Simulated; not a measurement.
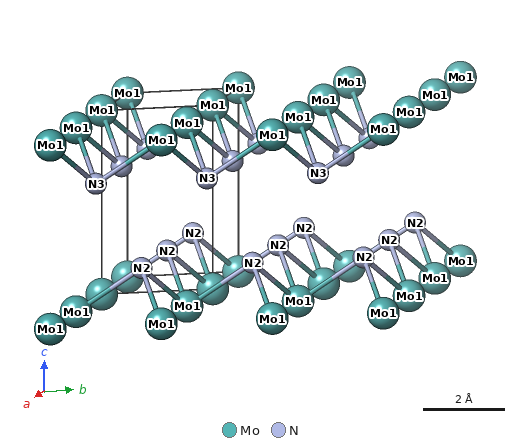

Solid MoN2 (a generated structure, set up in P-3m1), before the relaxation. The picture is a ball-and-stick view of the cell of the calculation, repeated 3 × 3 × 1 with one cell outlined, seen slightly off an axis.

Case: cell and atoms relaxed from a first guess.

These are results of DFT, PBE, PAW with the program's default frozen-core files, scalar-relativistic, not measurements.

Input file:
```yaml
crystal:
  lattice:
    - [2.8878374627, 0.0, 0.0]
    - [-1.4439187314, 2.5009406047, 0.0]
    - [0.0, 0.0, 4.6205399404]
  atoms:
    - { symbol: Mo, position: [0.0, 0.0, 0.0] }
    - { symbol: "N", position: [0.3333333333, 0.6666666667, 0.25] }
    - { symbol: "N", position: [0.6666666667, 0.3333333333, 0.75] }
kpoints:
  mp_grid: { grid: [14, 14, 8] }
scf:
  occupations: { method: fermi_dirac, width: 0.03 }
hamiltonian:
  xc: pbe
  pseudopotentials: { kind: paw }
output:
  forces: true
  stress: true
relax:
  f_tol: 0.005
  max_steps: 80
  cell: {}
```

### Predict the outcome.

The largest moves relative to the cell, 0.33 Å, are those of N2 and N3. N3 goes along +c. Mo stays in place. The drawn cell changes as follows: a = b 2.888 → 2.991 Å (+3.6 %), c 4.621 → 5.529 Å (+19.7 %); the volume changes by +28.4 %. Some distances before and after: Mo1–Mo1 2.888 → 2.991 Å, Mo1–N2 2.028 → 2.023 Å. Among the angles between lasting bonds that change: N2–Mo1–N3 89.2° → 84.7°, N2–Mo1–N2 90.8° → 95.3°, Mo1–N2–Mo1 90.8° → 95.3°. The space group stays P-3m1 (No. 164). After 16 accepted moves (22 points after the start) the energy has fallen by 88.3 meV per atom. Largest force component: 1 eV/Å at the start, 0.0018 eV/Å at the end. Pressure: 7.51 GPa at the start and 0.02 GPa at the end. The SCF was repeated 6 times at an unchanged geometry on a basis and grid sized afresh for the cell, which shifted the energy by 9.4 meV per atom at most.

The structure at the end:

```
Mo N
1.0
     2.99139    0.00000    0.00000
    -1.49570    2.59062    0.00000
     0.00000    0.00000    5.52851
Mo N
1 2
Direct
  0.00000 0.00000 0.00000
  0.33333 0.66667 0.19061
  0.66667 0.33333 0.80939
```

The end point in the same view:

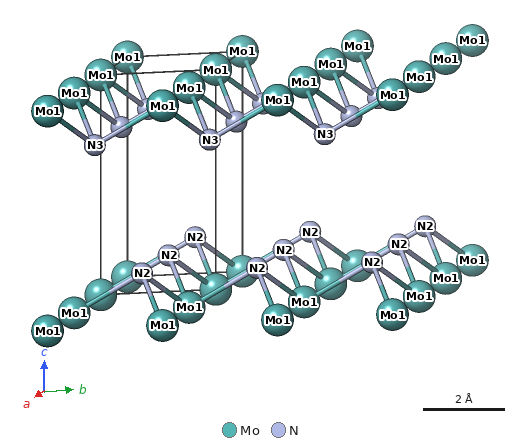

The run behind this (3 atoms in its input) took 3.7 min on one thread (processor not recorded). The program was a development build.
